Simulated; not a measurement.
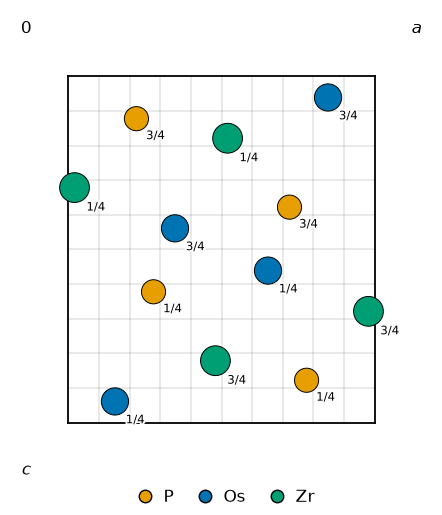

Plan of a unit cell projected along b (c down the page, a across); the numbers are heights as fractions of b, and atoms on the cell's edges are repeated. The grid marks tenths of c and a. Source: the geometry relaxed with the program, DFT, PAW plane waves, r2scan; the starting structure was generated, so it need not be a known form of this composition. The drawing is computed from the coordinates (standard cell, symmetry found to 0.002 Å).

a = 6.458 Å, b = 3.911 Å, c = 7.304 Å, α = 90.00°, β = 90.00°, γ = 90.00°.

### What does the cell contain?

4 P, 4 Os, 4 Zr: ZrPOs, Z = 4.

### Give the fractional coordinates of all atoms, to two places.

| atom | x | y | z |
| --- | --- | --- | --- |
| P | 0.28 | 0.25 | 0.62 |
| P | 0.22 | 0.75 | 0.12 |
| P | 0.78 | 0.25 | 0.88 |
| P | 0.72 | 0.75 | 0.38 |
| Os | 0.15 | 0.25 | 0.94 |
| Os | 0.35 | 0.75 | 0.44 |
| Os | 0.65 | 0.25 | 0.56 |
| Os | 0.85 | 0.75 | 0.06 |
| Zr | 0.02 | 0.25 | 0.32 |
| Zr | 0.48 | 0.75 | 0.82 |
| Zr | 0.52 | 0.25 | 0.18 |
| Zr | 0.98 | 0.75 | 0.68 |

Timing: the run behind this (12 atoms in its input) took 5.9 min of wall time on 2 threads of Arm Neoverse V1, with a peak memory of 1 GiB. Launch command: `dft run input.yaml --threads 2 --pin off --max-ram 3584MiB --backend cpu --events-out ev --progress --plain --runs-dir out`. The host was shared, and the program was a development build.
